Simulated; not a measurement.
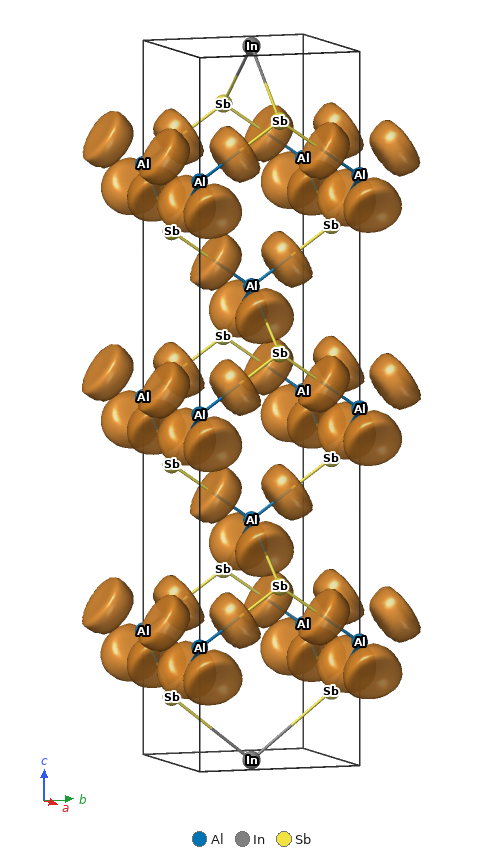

The picture shows: Al$_{5}$InSb$_{6}$. Isosurface of the ELF at 0.7 (orange), seen slightly off an axis. Only the valence region is drawn (cores and ρ < 0.01 e/Å³ removed). Sticks mark near contacts.

Space group P-4m2; a structure generated by program, which may or may not match a known phase; computed pressure about −3 GPa in this cell.

Theory: DFT LDA, scalar-relativistic, plane waves, PAW.

Core electrons are frozen (PAW), and the valence fields are smoothed inside the atomic spheres.

Describe the localisation domains.

The ELF exceeds this value in 20 regions between bonded Al–Sb atoms (shared pairs), counted in one cell of 12 atoms. Any copies at cell faces, edges or corners count once.

Values along some short contacts:
Al–Sb (2.70 Å): the ELF peaks at about 0.90 between the atoms: localised, covalent bonding. In–Sb (2.83 Å): the ELF peaks at about 0.65 between the atoms.

Does the calculation give a band gap?

It is gapped, with a Kohn–Sham gap of 0.70 eV at the computed k-points, an upper bound to the gap of this method.

Timing: the LDA single point behind this (12 atoms in its input) took 5.1 min of wall time on one thread of Intel Xeon Platinum 8259CL (Skylake/Cascade Lake), with a peak memory of 1.8 GiB. The host was shared with other jobs. The program was a development build.
